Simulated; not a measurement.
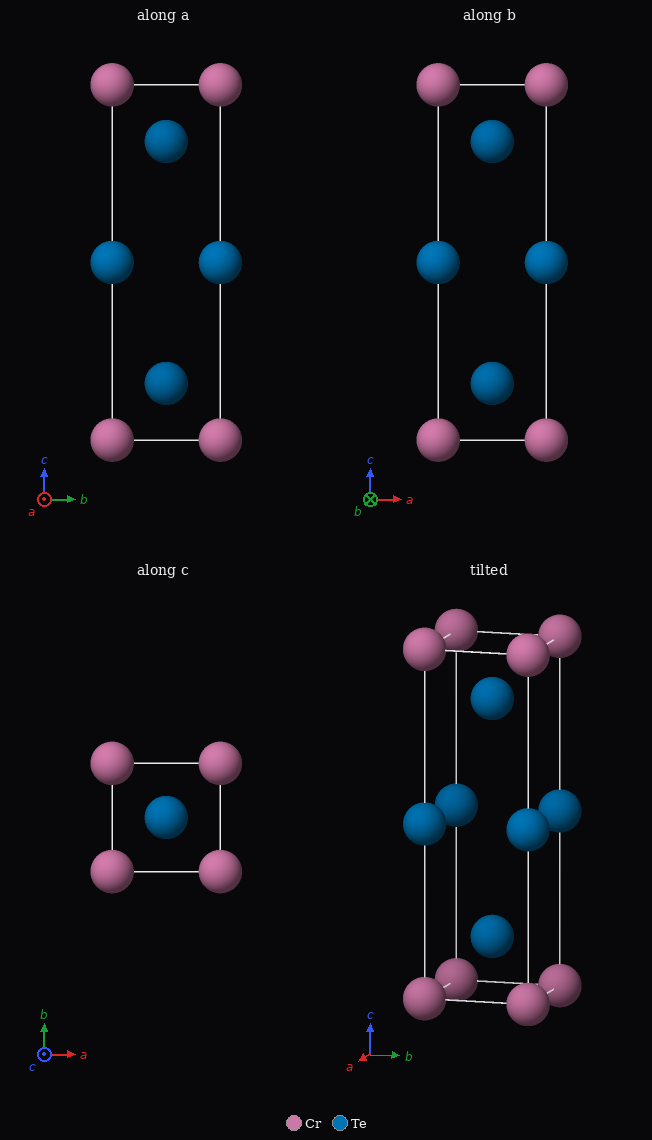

The image is a spheres-only drawing of a crystal, viewed along the a axis, along the b axis, along the c axis and slightly off an axis. The conventional unit cell is outlined; an atom on or near a face, edge or corner is repeated at each equivalent position.

Lattice parameters: a = 3.241 Å, b = 3.241 Å, c = 10.640 Å, α = 90.00°, β = 90.00°, γ = 90.00°. Put a along x and b in the xy plane.

> Turn the picture into a POSCAR file, with free fractional coordinates to two decimals.

```
Cr Te
1.0
     3.241    0.000    0.000
     0.000    3.241    0.000
     0.000    0.000   10.640
Cr Te
1 3
Direct
  0.00 0.00 0.00
  0.00 0.00 0.50
  0.50 0.50 0.16
  0.50 0.50 0.84
```

Provenance: a structure type filled with these elements by a generator (whether the compound takes this form wasn't checked). What is shown is the relaxed result from DFT PBE, scalar-relativistic, plane waves, PAW.

The PBE cell relaxation behind this (4 atoms in its input) took 2.5 min (wall time) on one thread of Arm Neoverse V2, with a peak memory of 1 GiB. The host was shared, so the time is rough. The program was a development build.
